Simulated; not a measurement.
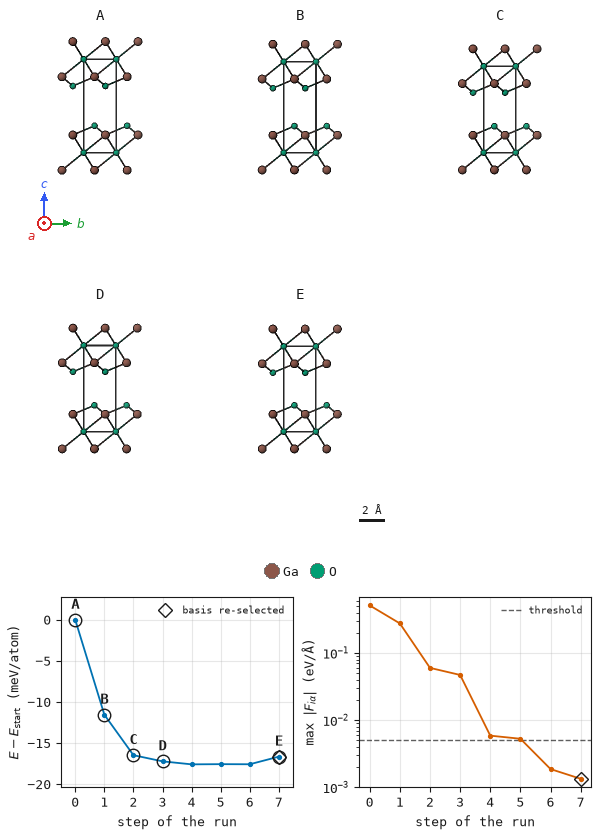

Frames of a relaxation of solid Ga₂O₃ (built on the A-type La2O3 type), marked on the history of the run. A ball-and-stick model of the cell of the calculation, seen along the a axis.

Level of theory: DFT, r2SCAN, plane waves, PAW. Set-up: plane-wave cutoff 500 eV; k-point mesh 12 × 12 × 4; occupations fermi dirac; smearing width 0.02 eV; no spin polarisation; cell and atoms relaxed; force threshold 0.005 eV/Å.

> Describe the path.

The energy falls by 16.6 meV per atom in 6 accepted moves (7 points after the start). Largest force component: 0.51 eV/Å at the start, 0.0013 eV/Å at the end. Pressure: −7.33 GPa at the start and 0.02 GPa at the end. The SCF was repeated once at an unchanged geometry on a basis and grid sized afresh for the cell, which shifted the energy by 0.9 meV per atom at most. The largest moves relative to the cell, 0.15 Å, are those of O atoms. Largest moves by element: O 0.15 Å, Ga 0.10 Å. The volume changes by −10.8 %, with a = b 3.025 → 2.991 Å (−1.1 %), c 7.506 → 6.846 Å (−8.8 %). Near-neighbour distances that change, for instance: Ga–O 2.248 → 2.221 Å, Ga–O 1.896 → 1.869 Å. The space group stays P-3m1 (No. 164). Energy changes below include the shifts from bases selected anew. From step 0 to 1: O atoms move most (0.04 Å), volume −4.2 %, energy −11.5 meV per atom. From step 1 to 2: O atoms move most (0.09 Å), volume −6.6 %, energy −4.9 meV per atom. From step 2 to 3: volume +0.4 %, energy −0.8 meV per atom. From step 3 to 7: O atoms move most (0.02 Å), volume −0.7 %, energy +0.6 meV per atom.

```
step  E − E(0), meV/atom  largest force component, eV/Å  pressure, GPa  volume, Å³/atom                      note
   0                0.00                         0.5109          -7.33           11.893                          
   1              -11.54                         0.2758          -3.08           11.388                          
   2              -16.45                         0.0600           1.94           10.641                          
   3              -17.20                         0.0471           0.72           10.685                          
   4              -17.57                         0.0059           0.08           10.578                          
   5              -17.55                         0.0053          -0.08           10.619                          
   6              -17.56                         0.0019           0.00           10.607                          
   7              -16.63                         0.0013           0.02           10.607  same geometry, new basis
```

Time and hardware: the r2SCAN relaxation behind this (5 atoms in its input) took 33 s of wall time on 2 threads of AMD EPYC 7R13 (Zen 3), with a peak memory of 0.79 GiB. Command: `dft run input.yaml --threads 2 --pin off --max-ram 20275MiB --backend cpu --events-out ev --progress --plain --runs-dir out`. The host was shared, and the program was a development build.
